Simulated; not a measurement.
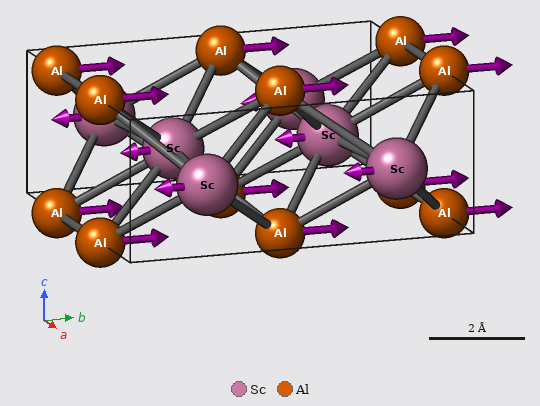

One vibrational mode of crystalline ScAl (a generated structure) at the zone centre. Displacements are drawn as purple arrows; their common scale and sign are arbitrary. Style: ball-and-stick. Shown: the conventional cell (2 times the calculation's cell), slightly off an axis. Lengths and directions refer to the drawn axes.

The calculation used DFT PBE, scalar-relativistic, plane waves, PAW. (plane-wave cutoff 420 eV; k-point mesh 10 × 10 × 14; occupations fermi dirac; smearing width 0.15 eV; no spin polarisation)

The frequencies depend somewhat on the k-mesh and the smearing.

> What mode is this, and where does it lie in the spectrum?

This is the B₂u mode at 269 cm⁻¹, optical level 7 of 9, counted from below, infrared-active by symmetry. The Al sublattice moves against the Sc sublattice, along b; the kinetic energy is shared as Al 62 %, Sc 38 %. In this calculation the crystal has no gap, so free carriers would screen its infrared response.

Time and hardware: the PBE phonon run behind this needed 25 min on one thread of AMD EPYC 7R43 (Zen 3), with a peak memory of 1.6 GiB. Command: `dft run input.yaml --threads 1 --pin off --max-ram 2560MiB --backend cpu --events-out ev --progress --plain --runs-dir out`. The host was shared, and the program was a development build.
